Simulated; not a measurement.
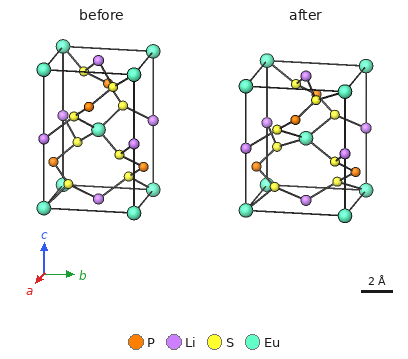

The structure of crystalline LiEuPS4 (a generated structure, set up in I-4) before (left) and after (right) a relaxation, at one scale.

A ball-and-stick model of the conventional cell (2 times the calculation's cell), seen slightly off an axis. Lengths and directions refer to the drawn axes.

The start is a swapped structure.

All numbers below come from an electronic-structure code, DFT, PAW plane waves, PBE.

Input file:
```yaml
crystal:
  lattice:
    - [0.0, 6.04132135, 0.0]
    - [6.04132135, 0.0, 0.0]
    - [3.02066118, 3.02066118, -4.69260527]
  atoms:
    - { symbol: P, position: [0.75, 0.25, 0.5] }
    - { symbol: Li, position: [0.5, 0.5, 0.0] }
    - { symbol: S, position: [0.412, 0.9223, 0.7304] }
    - { symbol: S, position: [0.0777, 0.1424, 0.2696] }
    - { symbol: S, position: [0.8576, 0.3473, 0.7304] }
    - { symbol: S, position: [0.6527, 0.588, 0.2696] }
    - { symbol: Eu, position: [0.0, 0.0, 0.0] }
kpoints:
  mp_grid: { grid: [4, 4, 4], shift: [0, 0, 0] }
magnetization:
  spin_polarized: true
scf:
  occupations: { method: fermi_dirac }
  lower_state_search: "off"
hamiltonian:
  pseudopotentials: { kind: paw }
  xc: pbe
basis:
  ecutwfc: 420
  fft_grid_basis: typed
relax:
  max_steps: 80
  cell: { p_target: 0.0 }
output:
  forces: true
  stress: true
  eigenvalues: true
  bader: true
  populations: true
  elf: true
  write_potential: true
  volumetric_format: npy
  dos:
    e_range: [-12, 8]
    de: 0.05
    projected: { site_lists: { Eu: [Eu], Li: [Li], P: [P], S: [S] } }
checkpoint:
  read: saved_state
```

Launched with:
```bash
dft run input.yaml --threads 2 --pin off --max-ram 4096MiB --backend cpu --events-out ev --progress --plain --runs-dir out
```

Describe what moved and what it gained.

Answer. The largest moves relative to the cell, 0.41 Å, are those of S3, S4, S5 and S6. S4 goes roughly along −a. P and Li and Eu stay in place. The volume changes by +8.3 %, with a = b 6.041 → 6.635 Å (+9.8 %), c 9.385 → 8.423 Å (−10.2 %). Near-neighbour distances that change, for instance: S3–Eu7 2.460 → 2.885 Å, Li2–S3 2.536 → 2.412 Å, P1–S3 2.151 → 2.071 Å. Bond angles that change, for instance: S3–Eu7–S5 118.1° → 135.8°, P1–S3–Li2 109.1° → 122.3°, P1–S3–Eu7 111.9° → 103.7°. The space group stays I-4 (No. 82). Over 8 accepted moves (10 points after the start) the energy falls by 297 meV per atom. The largest force component goes from 2.5 to 0.0026 eV/Å. The pressure goes from 6.48 to 0.01 GPa. At 2 points the geometry stayed and the basis and grid were re-selected for the new cell (energy shift of 0.8 meV per atom at most each time).

Limits of the set-up: 4f states are treated without a Hubbard U.

Timing: the run behind this (7 atoms in its input) needed 2.4 min (wall time) on 2 threads of Arm Neoverse V2, with a peak memory of 0.54 GiB. The host was shared, so the time is rough. The program was a development build.
